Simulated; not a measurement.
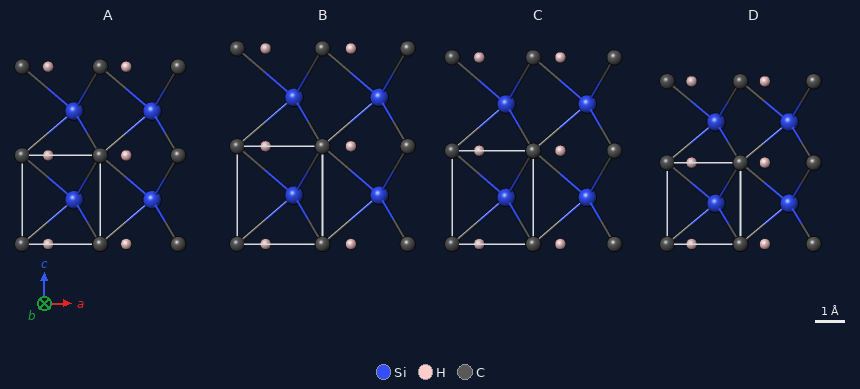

4 geometries from one relaxation of crystalline SiHC (a generated structure, set up in P-6m2) (coarse preliminary run), in shuffled order. Style: ball-and-stick. Shown: the cell of the calculation, repeated 2 × 1 × 2 with one cell outlined, along the b axis.

Level of theory: DFT PBE, scalar-relativistic, plane waves, PAW. (plane-wave cutoff 420 eV; k-point mesh 6 × 6 × 6; occupations gaussian; smearing width 0.1 eV; no spin polarisation; cell and atoms relaxed; force threshold 0.04 eV/Å; at most 70 steps)

Put them in the order of the run, from the start to the converged end.

B, C, A, D. They are steps 0, 1, 2, 7, at +557 meV per atom, +299 meV per atom, +123 meV per atom relative to the last. No atom moves by more than 0.005 Å relative to the cell. Cell: a = b 3.403 → 2.923 Å (−14.1 %), c 3.379 → 2.812 Å (−16.8 %). Volume −38.6 %. Among the contacts that change: Si–Si 3.379 → 2.812 Å, Si–Si 3.403 → 2.923 Å, C–Si 2.591 → 2.196 Å. The space group stays P-6m2 (No. 187). Over 5 accepted moves (7 points after the start) the energy falls by 557 meV per atom. All forces vanish by symmetry, so only the cell relaxes. The pressure goes from −27.06 to 0.01 GPa. The line search rejected the trial step at point 4 of the run, counted from 0. The SCF was repeated once at an unchanged geometry on a basis and grid sized afresh for the cell, which shifted the energy by 1.7 meV per atom at most.

Time and hardware: the PBE cell relaxation behind this (3 atoms in its input) took 12 s of wall time on one thread of Intel Xeon at 2.7 GHz, with a peak memory of 0.32 GiB. The command was `dft run input.yaml --threads 1 --pin off --max-ram 2560MiB --backend cpu --events-out ev --progress --plain --runs-dir out`. The host was shared with other jobs. The program was a development build.
